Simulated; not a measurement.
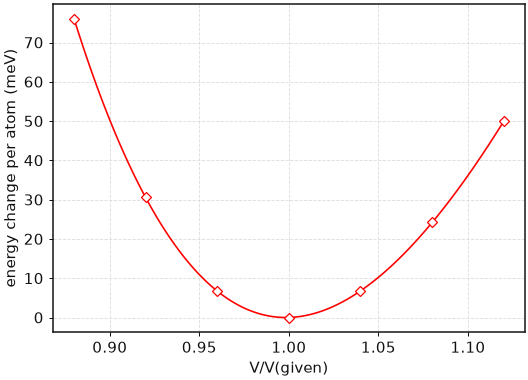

The figure shows the energy change per atom against V/V(given) for Ni, space group Fd-3m (No. 227).

Starting cell:
```yaml
crystal:
  lattice:
    - [0.00000, 2.59490, 2.59490]
    - [2.59490, 0.00000, 2.59490]
    - [2.59490, 2.59490, 0.00000]
  atoms:
    - { symbol: Ni, position: [0.12500, 0.12500, 0.12500] }
    - { symbol: Ni, position: [0.87500, 0.87500, 0.87500] }
```

Method: plane-wave DFT, scalar-relativistic PAW made under PBE with cores redone for the functional, no dispersion; the given relaxed cell is scaled uniformly, energy at zero smearing counts from the unscaled cell, pressure at the given Fermi-Dirac smearing is positive in compression. Level: BLYP, spin-polarised. The state reached is ferromagnetic.

wave cutoff 420 eV; smearing width 0.05 eV; k mesh 12×12×12.

V(given) is 17.47 Å³/atom.

From this curve and the settings, what does the calculation give for the pressure and largest site moment at the same points?

The pressure falls from 13.43 GPa at V/V(given) 0.88 to −6.58 GPa at 1.12, and changes sign near 1.00. The largest site moment rises from 0.79 μB at V/V(given) 0.88 to 0.85 μB at 1.12.

```tsv
V/V(given)	pressure (GPa)	largest site moment (μB)
0.88	13.43	0.79
0.92	7.86	0.80
0.96	3.46	0.81
1.00	-0.02	0.82
1.04	-2.76	0.83
1.08	-4.91	0.84
1.12	-6.58	0.85
```

Keep in mind: search for a lower magnetic state is off.

Timing: 7 timed runs behind this (BLYP equation of state; inputs of 2 atoms) needed 2 to 2.5 s of wall time each (median 2.5 s), on 2 threads (processor not recorded). The program was a development build.
